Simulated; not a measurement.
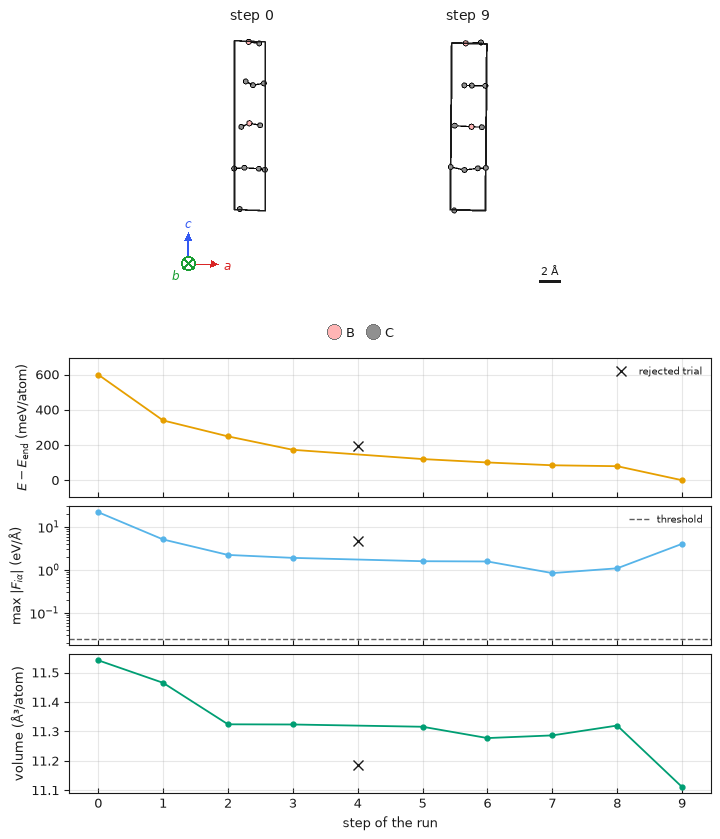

First and last geometry of a relaxation of crystalline BC5 (a generated structure, set up in P1) (coarse preliminary run), with the history of the run. A ball-and-stick model of the cell of the calculation, seen along the b axis.

Theory: DFT PBE, scalar-relativistic, plane waves, PAW. Settings: plane-wave cutoff 420 eV; k-point mesh 8 × 8 × 2; occupations gaussian; smearing width 0.2 eV; no spin polarisation; cell and atoms relaxed; force threshold 0.025 eV/Å; at most 60 steps.

Q: Read the history and describe the run.

A: The run was cut off at its time limit before the relaxation converged, so the last structure is only a point on the way. A C atom moves most relative to the cell: 0.53 Å in a general direction near [−1 −1 0]. Largest moves by element: C 0.53 Å, B 0.49 Å. The drawn cell changes as follows: a 2.950 → 3.363 Å (+14.0 %), b 2.924 → 2.498 Å (−14.6 %), c 16.134 → 15.936 Å (−1.2 %), α 88.1° → 89.8°, β 92.4° → 91.1°, γ 94.8° → 94.9°; the volume changes by −3.7 %. Some distances before and after: C–C 2.367 → 1.512 Å, C–C 1.910 → 2.734 Å, B–C 2.057 → 2.675 Å, C–C 2.000 → 1.390 Å. New near contacts form: B–C (1.97 → 1.60 Å), C–C (2.00 → 1.39 Å), C–C (2.37 → 1.51 Å). Bond angles that change, for instance: C–B–C 69.2° → 105.8°, C–B–C 173.0° → 148.6°, C–C–C 82.7° → 103.4°. The space group stays P1 (No. 1). Over 8 accepted moves (9 points after the start) the energy falls by 599 meV per atom. The largest force component goes from 22 to 4 eV/Å. Pressure: 3.87 GPa at the start and −3.41 GPa at the end. The line search rejected the trial step at point 4 of the run, counted from 0. Cost: 6.1 min on 1 thread of Arm Neoverse V2 (shared host), peak memory 0.5 GiB.
